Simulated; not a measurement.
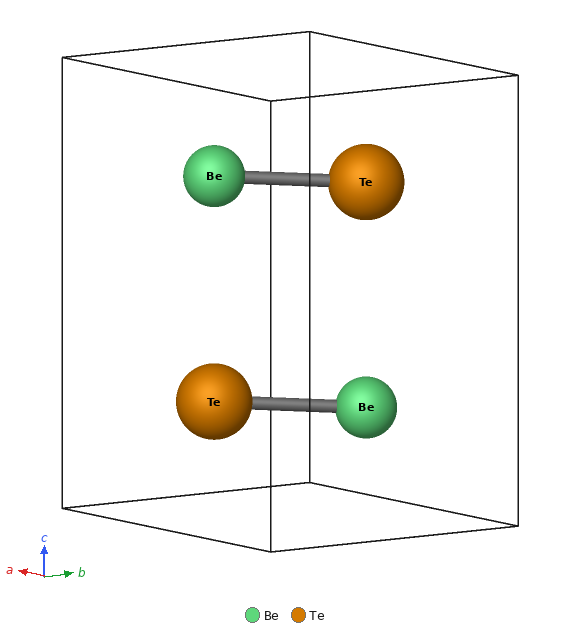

Ball-and-stick representation of a periodic structure, projected from a general direction. One conventional unit cell is framed, with atoms on its boundary repeated.

BeTe, space group P6_3/mmc (No. 194), a = 4.03 Å, b = 4.03 Å, c = 7.08 Å, α = 90.00°, β = 90.00°, γ = 120.00°.

Level of theory and settings: DFT, PBEsol, plane waves, PAW, E_cut = 420 eV, Brillouin-zone sampling on a 6×6×4 mesh, Fermi-Dirac smearing of 0.03 eV, no spin polarisation.

Question: Predict the gap.

Answer: A semiconductor at this level, with a gap of 2.03 eV, indirect; the smallest direct gap is 2.42 eV.

Source of the structure: a structure type filled with these elements by a generator (whether the compound takes this form wasn't checked). The final geometry of a relaxation with the program, DFT, PBEsol, plane waves, PAW is shown.

Timing: the PBEsol relaxation behind this (4 atoms in its input) needed 13 s on 2 threads of AMD EPYC 7R13 (Zen 3), with a peak memory of 0.6 GiB. The host was shared with other jobs. The program was a development build.
